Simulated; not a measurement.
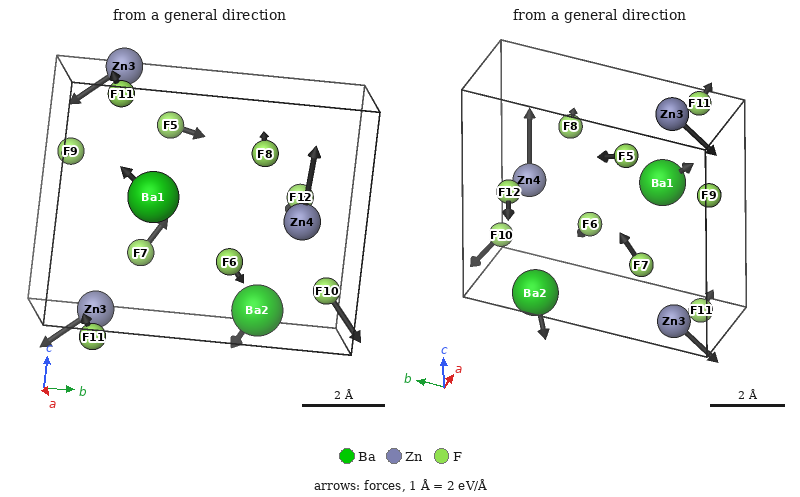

This spheres-only model is shown from two general directions. The lines enclose the simulation cell; boundary atoms appear with their images. The arrows are the computed forces on the atoms.

System: BaZnF4. All computed values are from DFT, PAW plane waves, LDA. Settings: a 420 eV plane-wave basis, Brillouin-zone sampling on a 5×3×3 mesh, cold smearing of 0.037 eV, no spin polarisation.

**Are the atoms in equilibrium?**

No. The atoms still feel forces of up to about 3.1 eV/Å, far above a usual threshold of 0.01 to 0.03 eV/Å.

**Which atom is pushed hardest?**

Zn4, about 3.1 eV/Å.

The structure is a generated cell, made by putting these elements into a known structure type (the compound may or may not exist in this form), with the atoms shaken; no relaxation was done. It went into a calculation with the program.

The run behind this (12 atoms in its input) took 1.7 min of wall time on one thread (processor not recorded). The program was a development build.
